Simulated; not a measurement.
## Electronic structure of Co2Ge in real space

Input file:

```
crystal:
  lattice:
    - [0.0, 2.7379328578, 2.7379328578]
    - [2.7379328578, 0.0, 2.7379328578]
    - [5.4758657155, 5.4758657155, 0.0]
  atoms:
    - { symbol: Co, position: [1.0, 0.0, 0.0], spin: 3.0 }
    - { symbol: Co, position: [0.25, 0.25, 0.125], spin: 3.0 }
    - { symbol: Ge, position: [0.5, 0.5, 0.25] }
    - { symbol: Co, position: [1.0, 0.0, 0.5], spin: -3.0 }
    - { symbol: Co, position: [0.25, 0.25, 0.625], spin: -3.0 }
    - { symbol: Ge, position: [0.5, 0.5, 0.75] }
basis:
  ecutwfc: 420
kpoints:
  mp_grid: { grid: [12, 12, 6] }
hamiltonian:
  xc: pbe
scf:
  occupations: { method: gaussian, width: 0.1 }
output:
  forces: true
  stress: true
  eigenvalues: true
  populations: true
  write_density: true
  write_potential: true
  elf: true
  volumetric_format: npy
magnetization:
  spin_polarized: true
relax:
  adjacent_minimum: "off"
  f_tol: 0.01
  max_steps: 40
  cell: { stress_tol: 0.05 }
```

Launched as:

```sh
dft run input.yaml --threads 1 --pin off --max-ram 2560MiB --backend cpu --events-out ev --progress --plain --runs-dir out
```

Below, planes, directions and counts refer to the conventional cell (a = 3.88 Å, b = 3.88 Å, c = 18.90 Å, α = 90.00°, β = 90.00°, γ = 120.00°).

The fields are those of the relaxed geometry.

Space group R3m; a generated structure, not necessarily the stable one; the SCF solution may not be the lowest one; the program warned that another magnetic order may lie lower; spin-polarised.

The calculation used DFT PBE, scalar-relativistic, plane waves, PAW.

The density is the valence pseudo-density of a PAW calculation; it isn't the true density close to the nuclei.

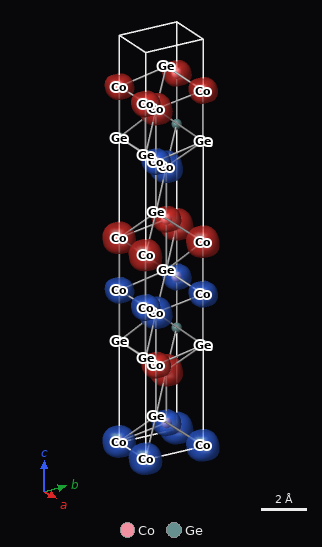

Figure 1. Isosurfaces of the spin density (up minus down) at +0.15 (blue) and −0.15 e/Å³ (red), seen slightly off an axis. Sticks mark near contacts.

Which atoms carry the moments, and with what signs?

The largest spin moments sit on Co: +1.6 μB (×3), +0.9 μB (×3), −0.9 μB (×3) and −1.6 μB (×3) in one cell of 18 atoms: antiferromagnetic in this solution, which needn't be the ground state, with some nearest magnetic neighbours parallel and some opposed. The cell of the calculation (6 atoms) carries 0.0 μB of net spin moment.

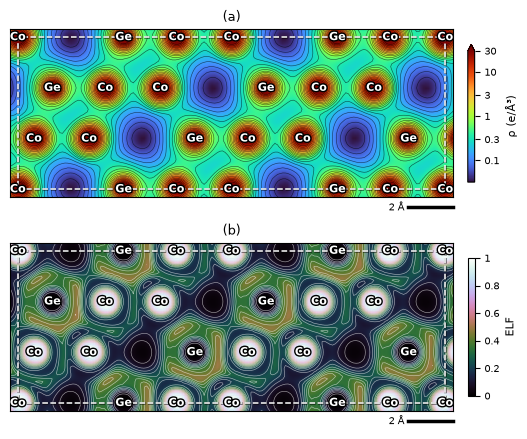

Figure 2. (a) valence electron density; (b) ELF on the (110) plane of the conventional cell.

Interpret the plot.

- The section cuts through Co and Ge sites.
- Co–Co (2.35 Å): ρ at the midpoint is about 0.43 e/Å³; the ELF is about 0.30 at the midpoint: no localised pair shows between them.
- Co–Ge (2.35 Å): ρ is about 0.48 e/Å³ halfway; the ELF is about 0.40 at the midpoint.
- Co–Co (2.44 Å): ρ at the midpoint is about 0.38 e/Å³; the ELF is about 0.30 at the midpoint (no shared electron pair shows on this line).
- Co–Ge (2.70 Å): ρ is about 0.28 e/Å³ halfway; the ELF is about 0.40 at the midpoint.
- Between the atoms the lowest density in this plane is 0.03 e/Å³.
- The features right at Co lie inside the PAW spheres, where the map follows smoothed inner orbitals and isn't to be read closely.

Time and hardware: the PBE cell relaxation behind this (6 atoms in its input) needed 8.5 min of wall time on one thread of Intel Xeon Platinum 8259CL (Skylake/Cascade Lake), with a peak memory of 0.92 GiB. The host was shared, and the program was a development build.
